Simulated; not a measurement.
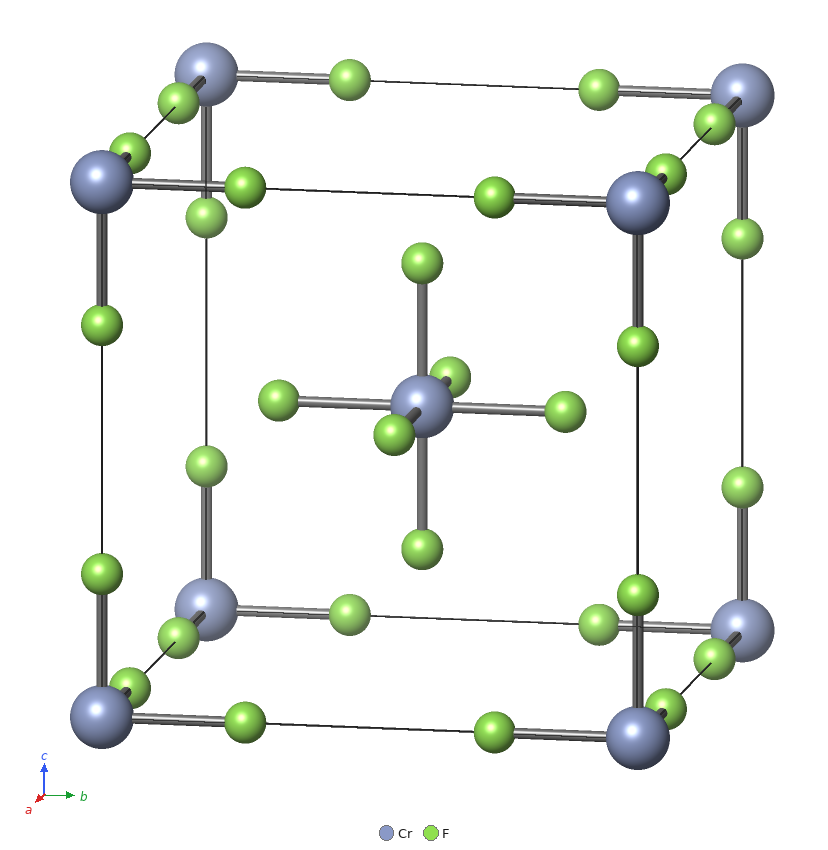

Shown here is a ball-and-stick view of the crystal, taken slightly off an axis. Thin lines show the conventional unit cell, with boundary atoms drawn in all their periodic places. Cell: a = 6.53 Å, b = 6.53 Å, c = 6.53 Å, α = 90.00°, β = 90.00°, γ = 90.00°.

The starting point was a structure type filled with these elements by a generator (whether the compound takes this form wasn't checked). Earlier steps of the study may have refined or changed the cell and positions. It went into a calculation with the program.

### State composition, symmetry and coordination.

The solid is CrF₆. The structure has Im-3m (No. 229) symmetry and a body-centred cubic lattice. In the cell are 2 Cr, 12 F, which makes 2 formula units. The coordination shell of Cr holds six F in an octahedral arrangement at about 1.7 Å. Each F atom is coordinated by one Cr at about 1.7 Å. The bonds build separate CrF6 groups.

Electronic-structure method: unnamed code, DFT PBE, scalar-relativistic, plane waves, PAW. Parameters: 420 eV cutoff, k-points about 0.23 Å⁻¹ apart, Gaussian smearing of 0.02 eV, no spin polarisation (a spin-restricted run, not always the ground state).

### Metal or not?

A semiconductor at this level, with a gap of 2.06 eV, indirect.

### Give the Bader charge of each element.

Cr +2.47 e; F -0.41 e.

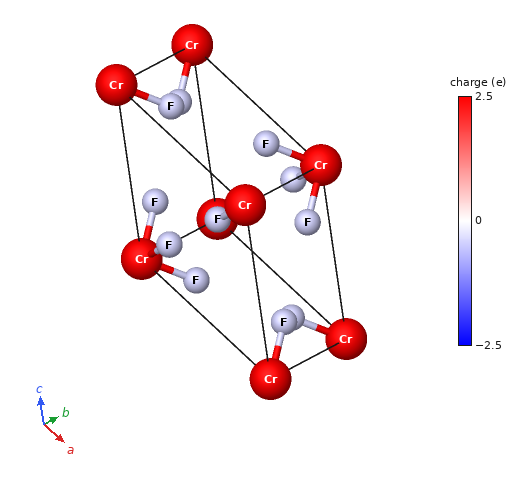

The atoms coloured by those charges. The run's cell of 7 atoms is drawn, so axes and origin can differ from the first picture.

### Are forces and stress small enough to call this relaxed?

Yes. All forces vanish to within 0.01 eV/Å. The pressure is 0.0 GPa, close to zero.

The PBE single point behind this (7 atoms in its input) took 74 s on one thread of Intel Xeon Platinum 8488C (Sapphire Rapids), with a peak memory of 0.6 GiB. Launch command: `dft run input.yaml --threads 1 --pin off --max-ram 2048MiB --backend cpu --events-out ev --progress --plain --runs-dir out`. The host was shared, so the time is rough. The program was a development build.
